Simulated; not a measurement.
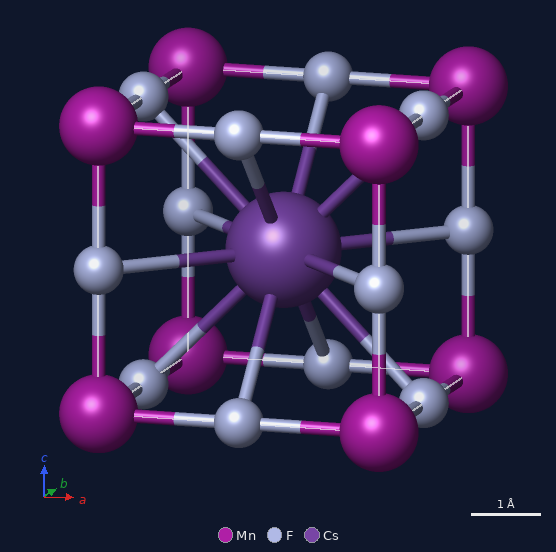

Crystal structure, ball-and-stick style, seen slightly off an axis. The wireframe shows the conventional unit cell. Cell: a = 4.32 Å, b = 4.32 Å, c = 4.32 Å, α = 90.00°, β = 90.00°, γ = 90.00°.

Shown is a generated cell, made by putting these elements into a known structure type (the compound may or may not exist in this form), as it stood before any relaxation. It went into a calculation with the program.

> Notes on the structure:

It has the composition CsMnF3. The space group is Pm-3m (No. 221); the lattice is primitive cubic. Type of structure: cubic perovskite. In the cell are 1 Cs, 1 Mn, 3 F, which makes 1 formula unit. Each Mn has six F in an octahedral arrangement at about 2.2 Å. F sits among four Cs and two Mn in a distorted octahedral arrangement (about 3.1 Å to Cs, 2.2 Å to Mn). Each Cs has twelve F in a cuboctahedral arrangement at about 3.1 Å. The bonds build a three-dimensional framework.

Run with an electronic-structure code, DFT, PAW plane waves, r2SCAN and these settings: 500 eV cutoff, k-points about 0.25 Å⁻¹ apart, Fermi-Dirac smearing of 0.034 eV, collinear spins.

> Which atoms carry magnetic moments in this run, and how do they order?

The state reached is antiferromagnetic. Sizes: Mn 4.3 μB; net moment 0.0 μB in the run's cell of 10 atoms.

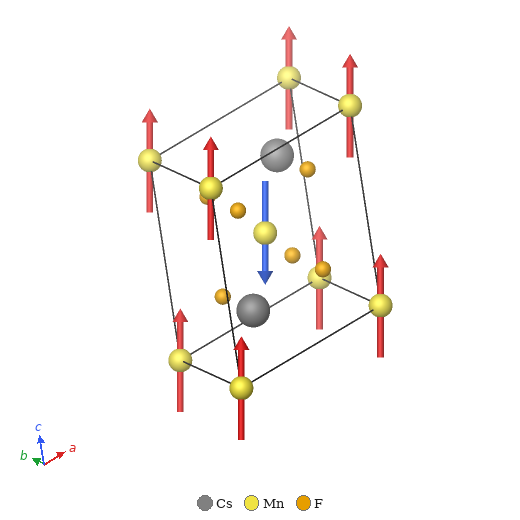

Site moments above 0.25 μB as arrows, small induced ones on non-metal atoms left out (red along the largest or up, blue against, purple across). The run's cell of 10 atoms is drawn, so axes and origin can differ from the first picture.

> What is the band gap, if any?

An insulator at this level, with a gap of 4.37 eV on the k-mesh.

> Give the Bader charge of each element.

Cs +0.91 e; Mn +1.63 e; F -0.85 e.

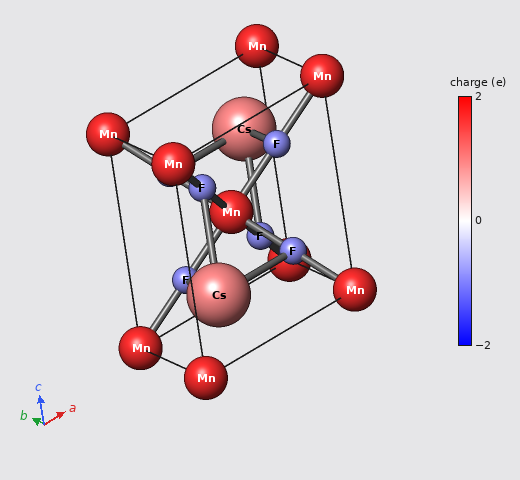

The atoms coloured by those charges. The run's cell of 10 atoms is drawn, so axes and origin can differ from the first picture.

> Does the calculation find this structure at rest?

Nearly. All forces vanish to within 0.01 eV/Å. The pressure is -0.4 GPa, so the cell would contract.

Time and hardware: the run behind this (10 atoms in its input) took 82 s (wall time) on 2 threads of Arm Neoverse V1, with a peak memory of 1.3 GiB. The command was `dft run input.yaml --threads 2 --pin off --max-ram 5120MiB --backend cpu --events-out ev --progress --plain --runs-dir out`. The host was shared, so the time is rough. The program was a development build.
